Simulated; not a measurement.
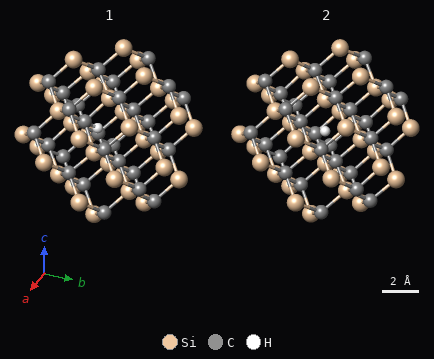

Two geometries of a defect cell of composition Si$_{32}$C$_{32}$H (cell charge +2), drawn at one scale. One is the start of a relaxation, the other its converged end. Style: ball-and-stick. Shown: the atoms within 5.0 Å of the atom that moves most (axes of the cell of the calculation (origin shifted)), from a free direction.

Method: DFT, PBEsol, PAW, plane waves. Set-up: plane-wave cutoff 420 eV; k-point mesh 1 × 1 × 1; mesh shifted by (0.25, 0.25, 0.25); collinear spin; atoms relaxed in a fixed cell; force threshold 0.03 eV/Å; at most 80 steps.

Question: Which geometry has the lower energy?

Answer: Structure 1 is the relaxed one. Over 12 accepted moves (13 points after the start) the energy falls by 2.082 eV per cell of the calculation. Largest force component: 2.1 eV/Å at the start, 0.025 eV/Å at the end. The line search rejected the trial step at point 7 of the run, counted from 0. The H atom moves most: 0.68 Å along [2 −3 2]. Largest moves by element: H 0.68 Å, Si 0.13 Å, C 0.08 Å. The lattice vectors keep their values. Among the contacts that change: C–H 1.864 → 1.132 Å, C–Si 1.880 → 1.966 Å, C–Si 1.923 → 2.007 Å, C–Si 1.924 → 1.853 Å. New near contacts form, among them: C–H (1.86 → 1.13 Å). Among the angles between lasting bonds that change: C–Si–C 109.9° → 102.3°, C–Si–C 110.9° → 103.6°, C–Si–C 109.5° → 114.8°. Cost: 97 s on 7 threads of Arm Neoverse-V2, peak memory 1.8 GiB.

Limits of the set-up: the cell is charged, on a uniform background, and energies carry no finite-size correction.
